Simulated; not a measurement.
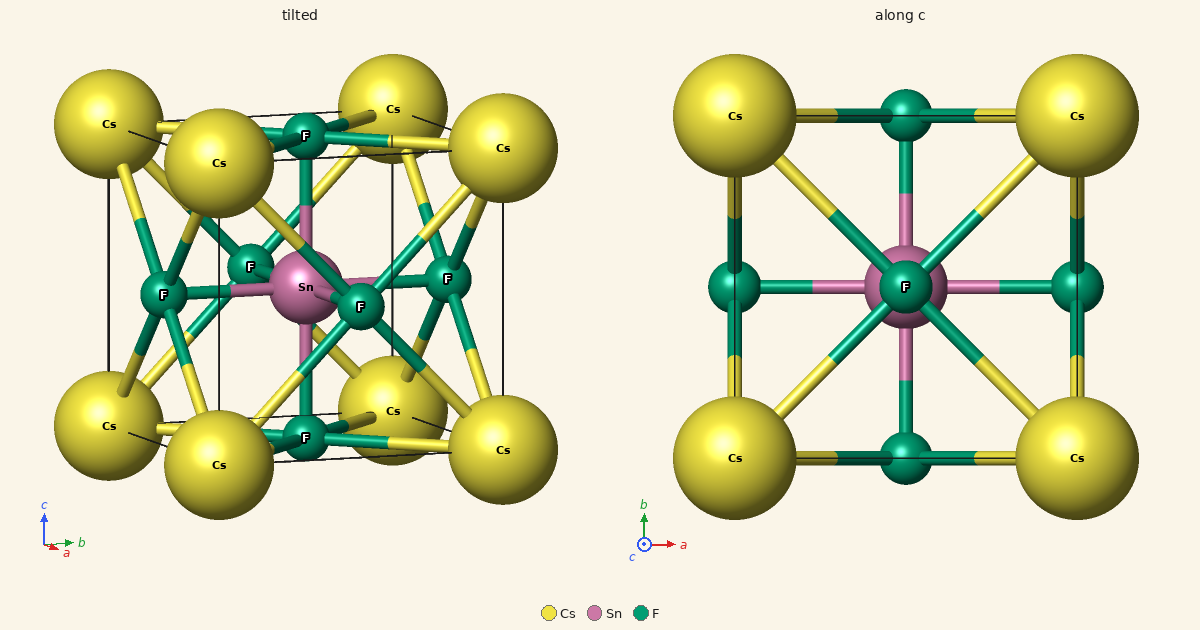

The crystal in a ball-and-stick representation, seen slightly off an axis and along the c axis. The wireframe shows the conventional unit cell.

CsSnF₃, cubic perovskite, space group Pm-3m (No. 221), a = 4.734 Å, b = 4.734 Å, c = 4.734 Å, α = 90.00°, β = 90.00°, γ = 90.00°. It goes back to a structure type filled with these elements by a generator (whether the compound takes this form wasn't checked). Earlier steps of the study, as a rule a relaxation of our own, may have changed the cell and positions, so they can lie some per cent off the listed ones. It was run through an electronic-structure code as a DFT input.

This one geometry was computed with an electronic-structure code (DFT, plane waves, PAW) at three levels of theory: PBE, r2SCAN and HSE06. It was relaxed beforehand with r2SCAN.

> Which level gives the highest pressure at this volume, and what does that say about its equilibrium volume?

Highest: PBE (2.1 GPa), which points to the largest equilibrium volume. Lowest, with the smallest volume: r2SCAN (0.0 GPa). Levels within 0.5 GPa of each other can't be told apart.

> How does the band gap change with the level of theory?

PBE: a gap of 1.53 eV, direct; r2SCAN: a gap of 1.77 eV, direct; HSE06: a gap of 2.33 eV, direct.

> Collect the results in a table.

| level | cutoff (eV) | k-mesh of the run's cell | gap (eV) | pressure (GPa) |
| --- | --- | --- | --- | --- |
| PBE | 420 | 6×6×6 | 1.53 | 2.1 |
| r2SCAN | 500 | 6×6×6 | 1.77 | 0.0 |
| HSE06 | 420 | 4×4×4 | 2.33 | 1.1 |

Gaps are taken on the k-mesh or band path of each run.

Wall-clock times with 5 atoms in the input: PBE single point, 1.3 s; r2SCAN single point, 3.3 s; HSE06 single point, 39 s. They ran on 4 threads of Arm Neoverse V1. Launch command: `dft run input.yaml --threads 4 --pin off --max-ram 4608MiB --backend cpu --events-out ev --progress --plain --runs-dir out`. The times give a sense of scale, and aren't a controlled comparison. The hosts were shared with other jobs. The program was a development build.
